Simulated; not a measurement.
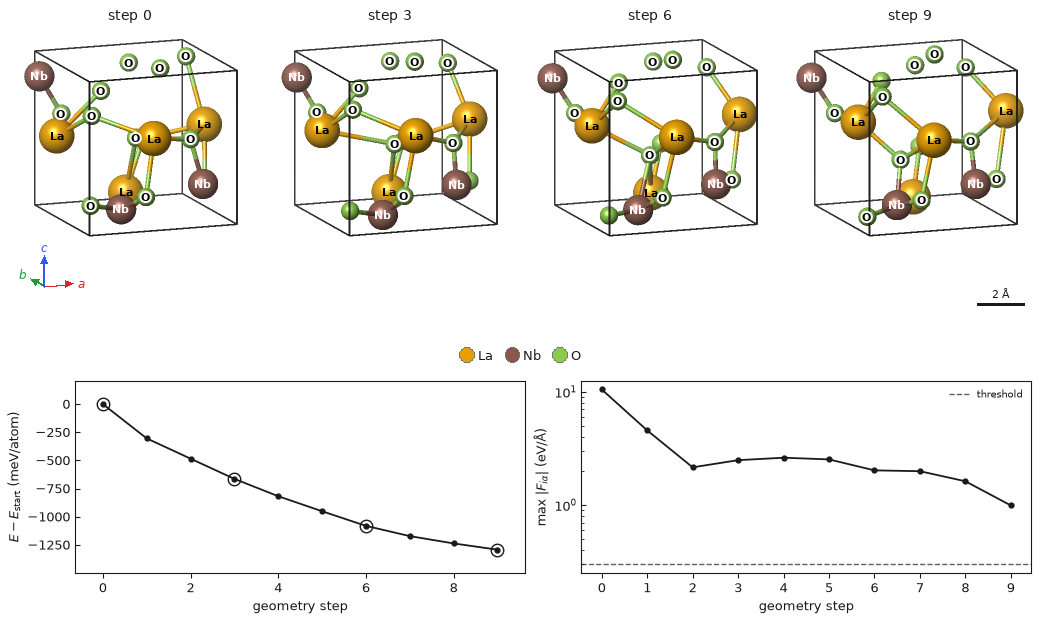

Frames of a relaxation of an amorphous cell of composition LaNbO₄ (coarse preliminary run), marked on the history of the run. Style: ball-and-stick. Shown: the cell of the calculation (origin shifted), slightly off an axis.

Theory: DFT PBEsol, scalar-relativistic, plane waves, PAW.

The input:
```yaml
crystal:
  lattice:
    - [6.7194577629, 0.0, 0.0]
    - [0.0, 6.7194577629, 0.0]
    - [0.0, 0.0, 6.7194577629]
  atoms:
    - { symbol: La, position: [0.9704656125, 0.1376103461, 0.1609959802] }
    - { symbol: La, position: [0.9362109929, 0.5346951907, 0.6322588989] }
    - { symbol: La, position: [0.4607786953, 0.0246917107, 0.5868509162] }
    - { symbol: Nb, position: [0.4860487773, 0.4112370119, 0.8944427472] }
    - { symbol: Nb, position: [0.3126803518, 0.6470752094, 0.2862396985] }
    - { symbol: Nb, position: [0.7711441083, 0.6847708346, 0.1546644637] }
    - { symbol: O, position: [0.4070681195, 0.8668276208, 0.2248400769] }
    - { symbol: O, position: [0.4823020866, 0.4641040515, 0.2432077822] }
    - { symbol: O, position: [0.9630147207, 0.9321193904, 0.5559944024] }
    - { symbol: O, position: [0.3995934039, 0.1916552313, 0.0002240306] }
    - { symbol: O, position: [0.8535387715, 0.4524207172, 0.2743385323] }
    - { symbol: O, position: [0.6046954862, 0.7718671696, 0.7562403396] }
    - { symbol: O, position: [0.0909428611, 0.8323089895, 0.0170792876] }
    - { symbol: O, position: [0.1448052378, 0.2936441813, 0.466952388] }
    - { symbol: O, position: [0.791246808, 0.1078601671, 0.8380831975] }
    - { symbol: O, position: [0.0787615545, 0.3741952838, 0.9475421506] }
    - { symbol: O, position: [0.2324982228, 0.6605957677, 0.5810097767] }
    - { symbol: O, position: [0.6375066269, 0.4177952565, 0.6397957869] }
basis:
  ecutwfc: 420
kpoints:
  mp_grid: { grid: [1, 1, 1] }
hamiltonian:
  xc: pbesol
scf:
  occupations: { method: gaussian, width: 0.1 }
  convergence: { dr2_threshold: 0.0001 }
output:
  forces: true
  stress: false
  eigenvalues: true
relax:
  adjacent_minimum: "off"
  f_tol: 0.3
  max_steps: 10
```

Run as
```bash
dft run input.yaml --threads 8 --pin off --max-ram 14336MiB --backend cpu --events-out ev --progress --plain --runs-dir out
```

### Describe the path.

The relaxation stopped without meeting its thresholds, so the last structure isn't shown to be converged. It used up its limit of 10 steps. After 9 geometry steps the energy has fallen by 1293 meV per atom. Largest force component: 11 eV/Å at the start, 0.99 eV/Å at the end. The largest move is that of O9, 1.39 Å along [−3 −2 −2]. By element the largest moves are O 1.39 Å, La 1.09 Å, Nb 0.36 Å. The cell doesn't change. Among the contacts that change: La3–O14 2.902 → 4.389 Å, Nb6–O9 3.420 → 1.999 Å, La3–O9 3.438 → 2.413 Å, Nb6–O12 2.960 → 2.030 Å. New near contacts form: La3–O9 (3.44 → 2.41 Å), Nb5–O14 (2.90 → 2.14 Å), Nb6–O12 (2.96 → 2.03 Å), Nb6–O9 (3.42 → 2.00 Å). Near contacts open: La3–O14 (2.90 → 4.39 Å). Bond angles that change, for instance: O17–La3–O18 170.0° → 123.8°, O13–La1–O16 103.6° → 139.7°, La1–O10–La3 113.8° → 149.0°. From step 0 to 3: O13 moves most (0.59 Å), energy −664 meV per atom. From step 3 to 6: O9 moves most (0.58 Å), energy −417 meV per atom. From step 6 to 9: O9 moves most (0.58 Å), energy −212 meV per atom.

Limits of the set-up: the periodic images lie only 6.7 Å apart, so the values are limited by the cell's size.

The PBEsol relaxation behind this (18 atoms in its input) lasted 8.8 s of wall time on 8 threads of Arm Neoverse V2, with a peak memory of 0.46 GiB. The host was shared, and the program was a development build.
